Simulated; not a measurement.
Te₂W: several calculations on one system

**1. Relaxation**

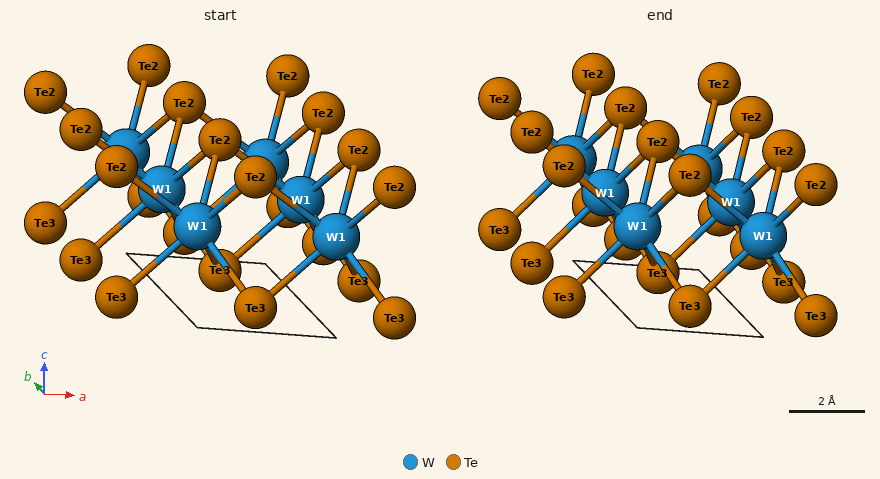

The structure of a slab of composition Te2W (coarse preliminary run) before (left) and after (right) a relaxation, at one scale.

A ball-and-stick model of the 1 × 2 repeat of the cell, outlined in the plane, without the vacuum, seen slightly off an axis.

Theory: DFT PBE+D3(BJ), scalar-relativistic, plane waves, PAW. (plane-wave cutoff 420 eV; k-point mesh 6 × 6 × 1; occupations gaussian; smearing width 0.1 eV; no spin polarisation; cell and atoms relaxed; force threshold 0.05 eV/Å; at most 80 steps)

**What changed between the two?**

The largest moves relative to the cell and the layer's centre, 0.005 Å, are those of Te2 and Te3. Te3 goes along the normal (−c). W stays in place. In the plane the drawn cell goes a 3.874 → 3.510 Å (−9.4 %), b 7.748 → 7.020 Å (−9.4 %). Some distances before and after: Te2–Te2 3.874 → 3.510 Å, W1–Te2 2.883 → 2.726 Å. Among the angles between lasting bonds that change: Te2–W1–Te3 78.2° → 84.0°, Te2–W1–Te2 84.4° → 80.1°, W1–Te2–W1 84.4° → 80.1°. The energy falls by 0.734 eV per cell of the calculation in 5 accepted moves (6 points after the start). Largest force component: 1.4 eV/Å at the start, 0.00068 eV/Å at the end. The SCF was repeated once at an unchanged geometry on a basis and grid sized afresh for the cell, which shifted the energy by 2.2 meV per cell of the calculation at most. The run took 51 s on 1 thread of Arm Neoverse V2, on a shared host, peak memory 0.52 GiB.

**2. Relaxation**

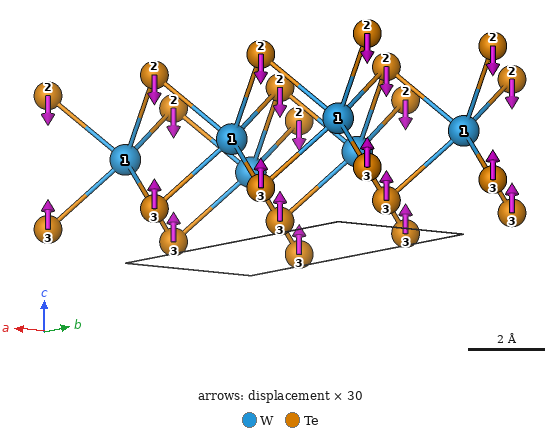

A relaxation of a slab of composition Te₂W. The starting structure is drawn; purple arrows show the displacements, magnified 30 times.

The picture is a ball-and-stick view of the 1 × 2 repeat of the cell, outlined in the plane, without the vacuum, seen from a free direction.

Case: biaxial strain +0.020, atoms relaxed.

Level of theory: DFT PBE+D3(BJ), scalar-relativistic, plane waves, PAW.

The input:
```yaml
crystal:
  lattice:
    - [3.5802994171, 0.0, 0.0]
    - [-1.7901497085, 3.1006302483, 0.0]
    - [0.0, 0.0, 32.0]
  atoms:
    - { symbol: W, position: [0.0, 0.0, 0.5] }
    - { symbol: Te, position: [0.3333333333, 0.6666666667, 0.5569970957] }
    - { symbol: Te, position: [0.3333333333, 0.6666666667, 0.4430029043] }
  periodic: [true, true, false]
basis:
  ecutwfc: 420
kpoints:
  mp_grid: { grid: [12, 12, 1] }
  band_path:
    path:
      - [0, 0, 0]
      - [0.5, 0, 0]
      - [0.3333333333333, 0.3333333333333, 0]
      - [0, 0, 0]
    npoints: 8
hamiltonian:
  xc: pbe
  dispersion: d3bj
scf:
  occupations: { method: gaussian, width: 0.02 }
output:
  forces: true
  stress: true
  eigenvalues: true
  write_density: true
  write_potential: true
  elf: true
  volumetric_format: npy
relax:
  adjacent_minimum: "off"
  f_tol: 0.01
  max_steps: 40
```

Run as
```bash
dft run input.yaml --threads 1 --pin off --max-ram 2560MiB --backend cpu --events-out ev --progress --plain --runs-dir out
```

> Describe the change and its energy.

The largest moves relative to the layer's centre, 0.028 Å, are those of Te2 and Te3. Te3 goes along the normal (+c). W stays in place. The cell stays as it was. Near-neighbour distances that change, for instance: W1–Te2 2.757 → 2.738 Å. Over 2 accepted moves (4 points after the start) the energy falls by 10.9 meV per cell of the calculation. The largest force component goes from 0.39 to 0.0023 eV/Å. The line search rejected the trial step at point 1 of the run, counted from 0. 1 step only repeated the SCF at the same geometry.

**3. A change**

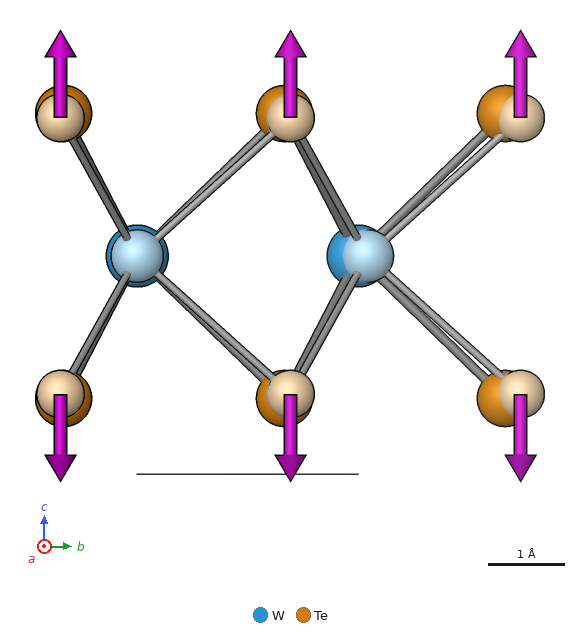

A slab of composition Te₂W, drawn pale, and a changed version of it, drawn solid. The purple arrows show how the atoms are displaced (without the part that the change of the cell carries along), magnified 20 times. Style: ball-and-stick. Shown: the 2 × 1 repeat of the cell, outlined in the plane, without the vacuum, along the a axis.

Computed with DFT PBE+D3(BJ), scalar-relativistic, plane waves, PAW. Set-up: plane-wave cutoff 420 eV; k-point mesh 12 × 12 × 1; occupations gaussian; smearing width 0.02 eV; no spin polarisation.

**Describe the change and its computed effect.**

The sheet is strained in its plane (biaxially) by −4.0 %. The atoms are relaxed. It costs 42.4 meV per atom. In the plane the drawn cell goes a 7.020 → 6.739 Å (−4.0 %), b 3.510 → 3.370 Å (−4.0 %). The largest moves relative to the cell and the layer's centre, 0.059 Å, are those of Te atoms. W stays in place. Among the bonded contacts that change: Te–W 2.726 → 2.707 Å. The space group stays P-6m2 (No. 187).

**4. Series**

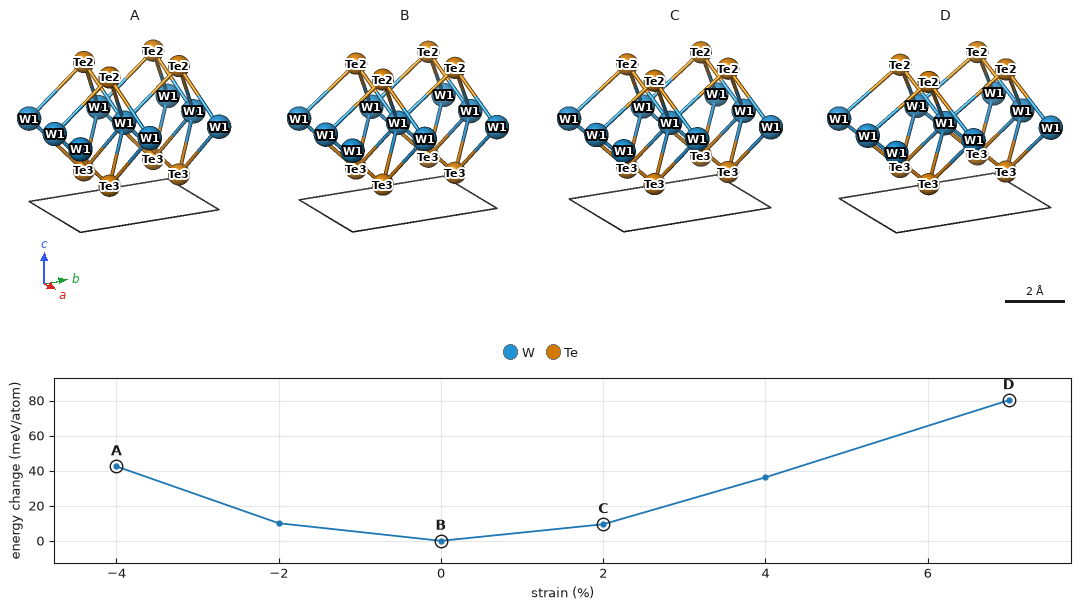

Members of a series of calculations on a slab of composition Te₂W, marked on the first curve. The picture is a ball-and-stick view of the 2 × 2 repeat of the cell, outlined in the plane, without the vacuum, seen slightly off an axis.

These are results of DFT PBE+D3(BJ), scalar-relativistic, plane waves, PAW, not measurements. Settings: plane-wave cutoff 420 eV; k-point mesh 12 × 12 × 1; occupations gaussian; smearing width 0.02 eV; no spin polarisation.

Question: Describe the series.

Answer: A sheet under strain in its plane, biaxially. A (strain −4.0 %): energy change 42.4 meV/atom. B (strain 0.0 %): energy change 0.0 meV/atom. C (strain 2.0 %): energy change 9.4 meV/atom. D (strain 7.0 %): energy change 80.2 meV/atom. The rest compares A with D. In the plane the drawn cell goes a 6.739 → 7.512 Å (+11.5 %), b 6.739 → 7.512 Å (+11.5 %). Near-neighbour distances before and after: Te–W 2.707 → 2.803 Å.
